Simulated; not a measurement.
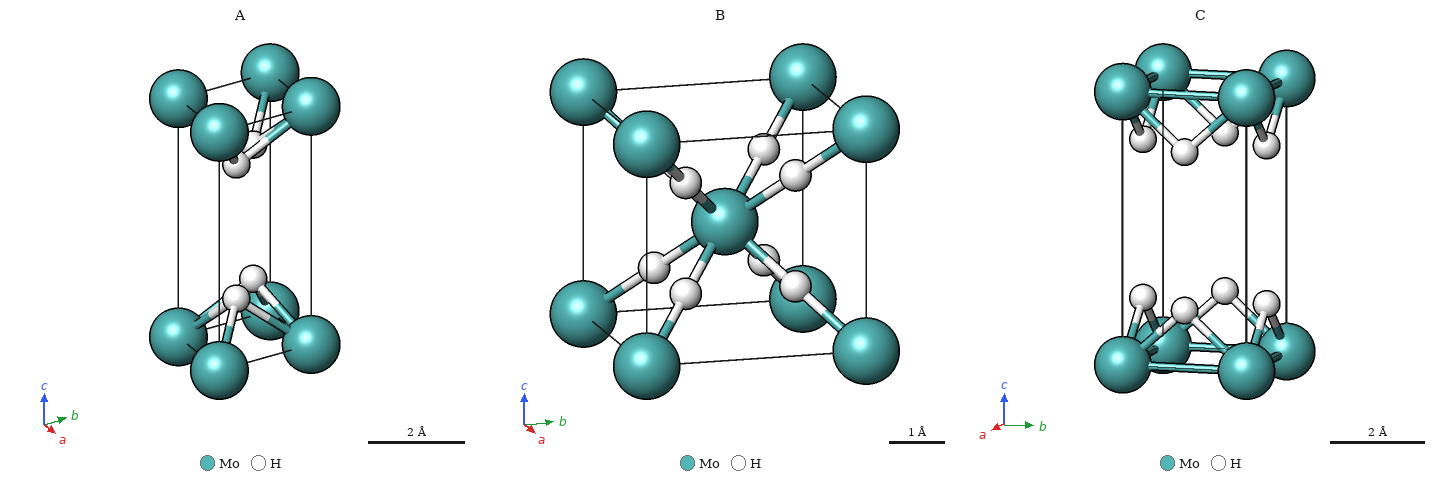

Three structures of MoH4, each relaxed to rest (conventional cells in solid outline, small ones repeated, each panel with its own scale). Method: DFT PBE, scalar-relativistic, plane waves, PAW, without spin polarisation.

> Name the structure in each panel.

A: 5 atoms a cell on a primitive hexagonal lattice, P6/mmm; B: 10 atoms a cell on a body-centred cubic lattice, Im-3m; C: 5 atoms a cell on a primitive tetragonal lattice, P4/mmm.

> Which of these is lowest in energy, and how far above it do the others lie?

C, then A (+100 meV/atom) and B (+332 meV/atom), energies at zero smearing.

> Collect the results in a table.

| panel | structure | E − E(lowest) (meV/atom) | volume (Å³/atom) | gap (eV) |
| --- | --- | --- | --- | --- |
| C | P4/mmm | 0 | 9.2 | metal |
| A | P6/mmm | 100 | 7.3 | metal |
| B | Im-3m | 332 | 7.3 | metal |

Some of these may be structure types tried for this composition rather than known phases, and the most stable form need not be among them. Gaps are taken on the k-mesh, the band path or extra points of each run.

Cost: 3 timed runs behind this (PBE cell relaxation; inputs of 5 atoms) took 3.5 to 23 s of wall time each, on one thread of Arm Neoverse V2 or Intel Xeon Platinum 8488C (Sapphire Rapids). The hosts were shared, so the times are rough. The program was a development build.
